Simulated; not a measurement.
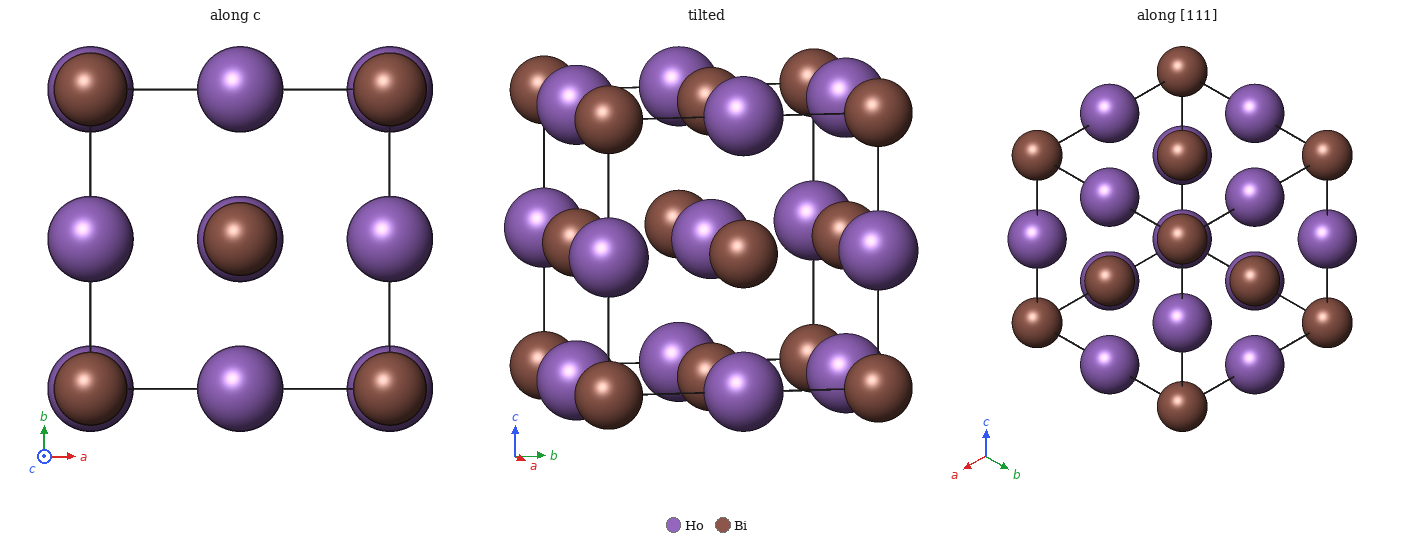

The crystal in a spheres-only representation, seen along the c axis, slightly off an axis and along [111]. Lines trace the edges of the conventional unit cell.

Question: Count the atoms and give the formula.

Answer: HoBi. The cell holds 4 Ho, 4 Bi, counting shared atoms by their share.

Question: To which lattice type does it belong?

Answer: Face-centred cubic.

Question: What is the Hermann-Mauguin symbol of the space group?

Answer: Fm-3m (No. 225), with Ho on 4b and Bi on 4a.

Question: Identify the structure type.

Answer: Rock salt (NaCl type).

The structure was taken from a structure type known for this compound. The cell was then set to another volume. It went into a calculation with the program.

Run time: the PBE single point behind this (2 atoms in its input) needed 76 s of wall time on 4 threads of Arm Neoverse V2, with a peak memory of 0.79 GiB. The host was shared, and the program was a development build.
